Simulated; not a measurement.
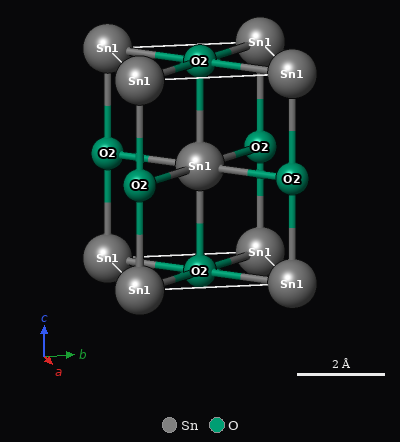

*The structure (ball-and-stick view of the cell 2 times as large as that of the calculation, set on its symmetry axes, seen slightly off an axis; atoms are numbered from 1 in the order of the input).*

## Band-structure calculation, with input and output: SnO

The run: band-structure calculation of SnO (I4/mmm, 2 atoms in the cell). Method and program: DFT, PBE, plane waves, PAW, no spin polarisation.

The structure was built on a prototype by a generator. The geometry comes from this level: r2SCAN (a point of a series of strains). It belongs to a series of runs on one base structure; here: uniaxial_x strain -2.7%. Figures and captions count atoms from 1; the log counts them from 0 in places.

### Log
```
scf.n_extra_bands = 4 over 10 filled bands (N_el = 20.0): the run solves 14 bands
Engine: dft, aarch64-unknown-linux-gnu
Pseudopotentials: kind: paw
Pseudopotential: Sn, paw, valence charge 14, recommended cutoff 420 eV (normal), Sn.paw
Pseudopotential: O, paw, valence charge 6, recommended cutoff 420 eV (normal), O.paw
Functional definition: PBE
  parameter kappa = 0.804
  parameter beta = 0.06672455060314922
  exchange = pbe_x(kappa = kappa, mu = beta*pi^2/3)
  correlation = pbe_c(beta = beta)
Crystal: 2 atoms, lattice volume = 31.769 Å³
Basis set: ecut = 420 eV, 609 PW (Γ), exchange–correlation on 48×48×48 points (8 copies of the dense FFT grid, shifted against one another)
Bands: 14, of which v1, the nominal top of the filled ones, is band 10 counted from 1 (9 counted from 0)
Symmetry: 16 space group operations
Space group: I4/mmm (ITA 139), of the structure as read, at distance tolerance 3.2e-5 Å
k-points: 59 of 512
Non-local potential: Sn, projectors of the file, l = 0: 2, l = 1: 2, l = 2: 2, l = 3: 2
Non-local potential: O, projectors of the file, l = 0: 2, l = 1: 2, l = 2: 1
PAW form: soft (Blöchl's): semilocal exchange-correlation on the pseudo side does not see the compensation charge
PAW one-centre angular grid: Sn, 590 points (default); XC on 64 Gauss nodes
PAW one-centre angular grid: O, 110 points (default); XC on 64 Gauss nodes
Initial density: superposition of atomic densities (neutral atoms: chi_scale 0, normalization atom), corrected by the library's trained network
Initial wavefunctions: pseudopotential atomic-orbital guess
Functional: x = pbe(κ = 0.804, μ = 0.2195149727645171), c = pbe(β = 0.06672455060314922)
SCF iter   1: F=—  HF=-6590.772773 eV  |F-HF|=—  |Δ(HF+E_count)|=         —  Δρ=5.10e-3  dr2=6.90e-3  ethr=1.77e-3  ⟨swp⟩=6.0  Hψ=4346  notcnv=0
preconditioner: auto → none  [insulator: Δε(μ)=0.813 eV  Ē_g=19.647 eV  σ=0.020 eV  W_gap=1.00  n_scr=12 (ndim 8)  ℏωp=29.5 eV  f_vac=0.000  D(μ)=0.00/eV (n_scr^D=0)  ε∞_Penn≈3.2]
SCF iter   2: F=—  HF=-6590.770300 eV  |F-HF|=—  |Δ(HF+E_count)|=   2.47e-3  Δρ=2.06e-3  dr2=1.16e-3  ethr=3.45e-5  ⟨swp⟩=2.0  Hψ=1740  notcnv=0
SCF iter   3: F=—  HF=-6590.770259 eV  |F-HF|=—  |Δ(HF+E_count)|=   4.09e-5  Δρ=2.78e-4  dr2=1.80e-5  ethr=5.82e-6  ⟨swp⟩=2.5  Hψ=1143  notcnv=0
SCF iter   4: F=—  HF=-6590.770270 eV  |F-HF|=—  |Δ(HF+E_count)|=   1.10e-5  Δρ=8.53e-5  dr2=1.42e-6  ethr=9.01e-8  ⟨swp⟩=2.0  Hψ=1405  notcnv=0
iter 5 did not close the SCF: its close was put off for the readings that it lacked (scf_convergence_deferred on its scf_iter line)
SCF iter   5: F=-6590.770269 eV  HF=-6590.770269 eV  |F-HF|=2.14e-8  |Δ(HF+E_count)|=   9.45e-7  Δρ=2.17e-5  dr2=7.96e-8  ethr=7.09e-9  ⟨swp⟩=2.0  Hψ=1350  notcnv=0
SCF iter   6: F=-6590.770269 eV  HF=-6590.770269 eV  |F-HF|=1.35e-8  |Δ(HF+E_count)|=   5.51e-8  Δρ=6.57e-6  dr2=8.78e-9  ethr=3.98e-10  ⟨swp⟩=5.1  Hψ=4484  notcnv=0
SCF 1 converged in 6 iterations: F = -6590.770269 eV  dr2 = 8.78e-9
  greatest PAW one-centre occupation: 0.993 electrons in one spin orbital (limit 2), on the Sn atom at site 0 (counted from 0), in its partial waves of l = 2
```

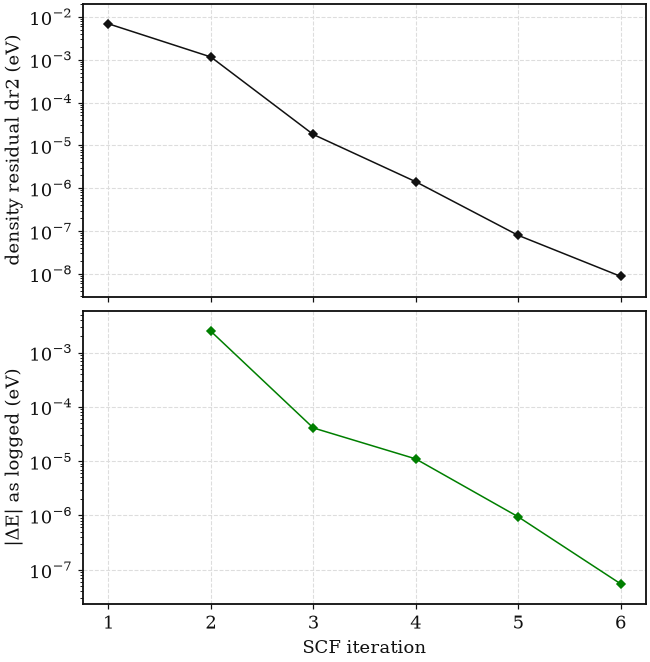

*Convergence of the self-consistent field: density residual dr2 and size of the energy change against the SCF iteration.*

The residual falls at every step.

```
NSCF: frozen V_eff on 9 k-points
SCF converged after 6 iterations
Free energy (F): -6590.770269 eV
Harris-Foulkes:  -6590.770269 eV  (|F-HF|=1.35e-8)
Internal energy: -6590.770269 eV  (E = F + TS)
E sigma→0 (E₀):  -6590.770269 eV
Fermi energy:    11.555802 eV
--- Per-component energies (eV) ---
  E_band       = -59.758902
  E_kinetic    = 359.646251
  E_local      = -1006.438622  (includes V_loc(G=0)·N_el)
  E_nonlocal   = 14.992057
  E_hartree    = 573.648197
  E_xc         = -457.944369
  E_vxc        = -191.794740  (∫ρ·V_xc dr)
  E_paw        = -4289.563274  (= ΣΔE_a)
  E_vpaw       = -383.458593  (= ΣTr[D̂ρ^β])
  E_aug_tail   = 0.002321  (compensation charges beyond the density's cutoff)
  E_ewald      = -1785.112830
  E_smearing   = -0.000000  (= −TS)
  E_closure    = -0.000000  (closes the sum)
  Σ components = -6590.770269   (vs F -6590.770269, Δ=0.00e0)
--- Forces (eV/Å), atoms counted from 1 ---
  atom   1  Sn     0.00000000     0.00000000    -0.00000000
  atom   2  O      0.00000000     0.00000000     0.00000000
  max |Σ_I F_I| component: 4.00e-29 eV/Å
--- Stress (GPa, compression-positive) ---
        7.516518      -0.000000      -0.000000
       -0.000000       4.590971      -0.000000
       -0.000000      -0.000000       4.590971
  P = ⅓ Tr σ = 5.5662 GPa (55.662 kbar)
--- Band table (eV; the first three rows and the last of 59) ---
  k-point 0: bands = ["-10.2073", "-10.2073", "-10.2058", "-10.1490", "-10.1270", "-7.5841", "4.6395", "7.7573", "7.9460", "7.9460", "19.1155", "19.1155", "19.7615", "21.4371"]
  k-point 1: bands = ["-10.2061", "-10.2002", "-10.1992", "-10.1499", "-10.1301", "-7.4936", "4.2506", "7.8494", "7.9618", "8.3432", "17.2860", "18.2622", "18.7235", "20.6528"]
  k-point 2: bands = ["-10.2054", "-10.1964", "-10.1898", "-10.1383", "-10.1297", "-7.2635", "3.5272", "7.9537", "8.0072", "9.2305", "14.7663", "16.9241", "17.3583", "20.5407"]
  k-point 58: bands = ["-10.3393", "-10.1765", "-10.1765", "-10.1273", "-10.1110", "-6.4729", "4.7134", "5.6792", "5.6792", "10.4733", "14.7930", "14.8728", "14.8728", "23.0491"]
```

### File rho_z.tsv
```
# z_ang	rho[e/angstrom^3]
# format = dft-planar-average/11
# lattice	0.000000000	2.536973257	2.536973257
# lattice	2.467967584	0.000000000	2.536973257
# lattice	2.467967584	2.536973257	0.000000000
# sites	2
# site	50	0.000000000	0.000000000	0.000000000
# site	8	2.467967584	2.536973257	2.536973257
0.000000	1.190628e0
0.147473	1.125823e0
0.294947	9.578875e-1
0.442420	7.484015e-1
0.589894	5.581146e-1
0.737367	4.229149e-1
0.884841	3.523915e-1
1.032314	3.433769e-1
1.179788	3.904800e-1
1.327261	4.795991e-1
1.474735	5.803556e-1
1.622208	6.571724e-1
1.769682	6.854884e-1
1.917155	6.571724e-1
2.064629	5.803556e-1
2.212102	4.795991e-1
2.359576	3.904800e-1
2.507049	3.433769e-1
2.654523	3.523915e-1
2.801996	4.229149e-1
2.949470	5.581146e-1
3.096943	7.484015e-1
3.244417	9.578875e-1
3.391890	1.125823e0
```

### File v_z.tsv
```
# z_ang	v_es[eV]	v_tot[eV]
# format = dft-planar-average/11
# xc	pbe
# density_cutoff_ev	1680
# datasets	Sn=:simpson_from_first_knot:soft	O=:simpson_from_first_knot:soft
# lattice	0.000000000	2.536973257	2.536973257
# lattice	2.467967584	0.000000000	2.536973257
# lattice	2.467967584	2.536973257	0.000000000
# sites	2
# site	50	0.000000000	0.000000000	0.000000000
# site	8	2.467967584	2.536973257	2.536973257
0.000000	9.182017e0	-3.694598e0
0.147473	8.953860e0	-3.780142e0
0.294947	8.370955e0	-3.969538e0
0.442420	7.692028e0	-4.086162e0
0.589894	7.229904e0	-3.932113e0
0.737367	7.242457e0	-3.382811e0
0.884841	7.740686e0	-2.542281e0
1.032314	8.144315e0	-2.044193e0
1.179788	8.250395e0	-2.031277e0
1.327261	8.140969e0	-2.297605e0
1.474735	7.788627e0	-2.796929e0
1.622208	7.430483e0	-3.263014e0
1.769682	7.289027e0	-3.445032e0
1.917155	7.430483e0	-3.263014e0
2.064629	7.788627e0	-2.796929e0
2.212102	8.140969e0	-2.297605e0
2.359576	8.250395e0	-2.031277e0
2.507049	8.144315e0	-2.044193e0
2.654523	7.740686e0	-2.542281e0
2.801996	7.242457e0	-3.382811e0
2.949470	7.229904e0	-3.932113e0
3.096943	7.692028e0	-4.086162e0
3.244417	8.370955e0	-3.969538e0
3.391890	8.953860e0	-3.780142e0
```

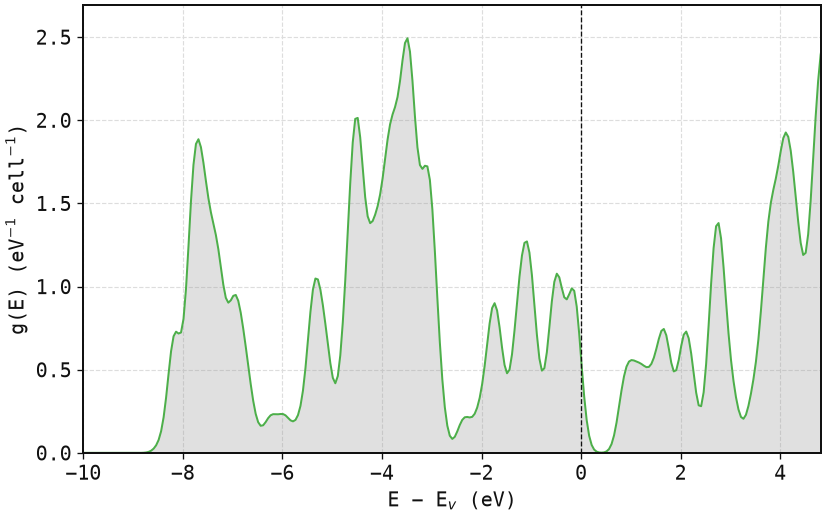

*Density of states (the curve is built from the levels of the k mesh with Gaussians 0.3 eV wide, which also blur the band edges), with energies from the valence-band top.*

There is a gap of 0.83 eV on the k-point mesh. Small ripples come from the finite k-point mesh.

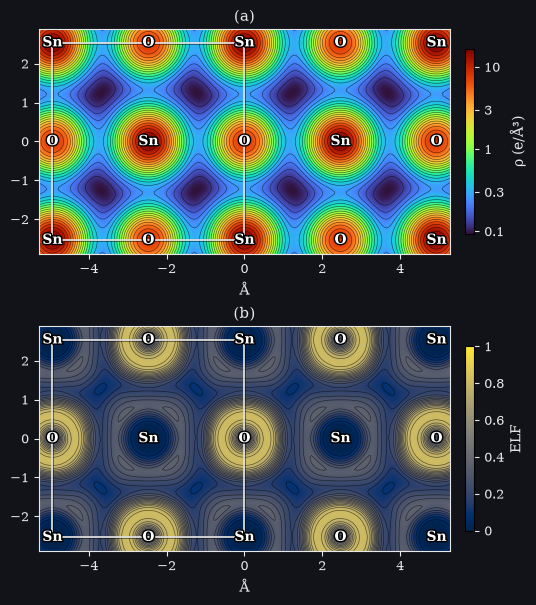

*(a) valence charge density (pseudo); (b) ELF on the (110) plane of the conventional cell.*

Atoms in the plane: Sn and O. Sn–O (2.47 Å): ρ is about 0.31 e/Å³ halfway; the ELF is about 0.20 at the midpoint. Sn–O (2.54 Å): ρ is about 0.28 e/Å³ halfway; the ELF is about 0.20 at the midpoint. Away from the nuclei the density in this plane falls to 0.09 e/Å³ at its lowest. In a PAW calculation such maps are meaningful between the atoms, not at the nuclei.

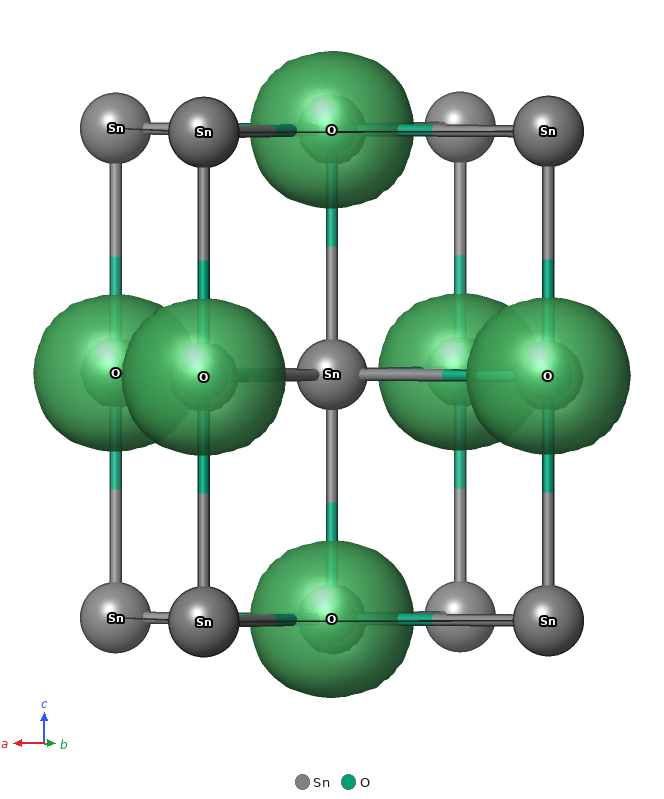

*Isosurface of the ELF at 0.7 (green), seen at an oblique angle. Only the valence region is drawn (cores and ρ < 0.01 e/Å³ removed). Sticks mark near contacts. The outline is the cell set on symmetry axes.*

Along the contacts the grid gives the following. Sn–O (2.47 Å): the ELF is about 0.20 at the midpoint. Sn–O (2.54 Å): the ELF is about 0.20 at the midpoint.

The run was set up as follows.

### Input file
```yaml
crystal:
  lattice:
    - [0.0, 2.5369732568, 2.5369732568]
    - [2.4679675843, 0.0, 2.5369732568]
    - [2.4679675843, 2.5369732568, 0.0]
  atoms:
    - { symbol: Sn, position: [0.0, 0.0, 0.0] }
    - { symbol: O, position: [0.5, 0.5, 0.5] }
kpoints:
  mp_grid: { grid: [8, 8, 8] }
  band_path:
    path:
      - [0.0, 0.0, 0.0]
      - [0.5, 0.0, 0.5]
      - [0.625, 0.25, 0.625]
      - [0.375, 0.375, 0.75]
      - [0.5, 0.5, 0.5]
      - [0.5, 0.25, 0.75]
      - [0.5, 0.425, 0.575]
      - [0.156169, 0.140544, -0.432454]
      - [-0.070964, 0.09139, -0.489339]
    npoints: 1
hamiltonian:
  xc: pbe
scf:
  occupations: { method: fermi_dirac, width: 0.02 }
  n_extra_bands: 4
output:
  forces: true
  stress: true
  eigenvalues: true
  write_density: true
  write_potential: true
  elf: true
  volumetric_format: npy
```

Command:
```bash
dft run input.yaml --threads 4 --pin off --max-ram 3686MiB --backend cpu --events-out ev --progress --plain --runs-dir out
```

### Summary

- outcome: converged
- space group (tolerance 0.01 Å): I4/mmm (139)
- electrons treated: 20
- free energy: −6590.7703 eV
- Fermi energy: 11.556 eV
- gap on the k-point mesh: 0.83 eV
- pressure: 5.57 GPa
- largest force (length of the vector): under 0.001 eV/Å
- hardware: 4 threads of an Arm (aarch64) CPU, shared host
- wall time: 1.3 s (CPU time 3.7 s)
- peak memory: 0.31 GiB

The cell is under a pressure of 5.6 GPa at this level, so it is not at its volume of zero pressure.
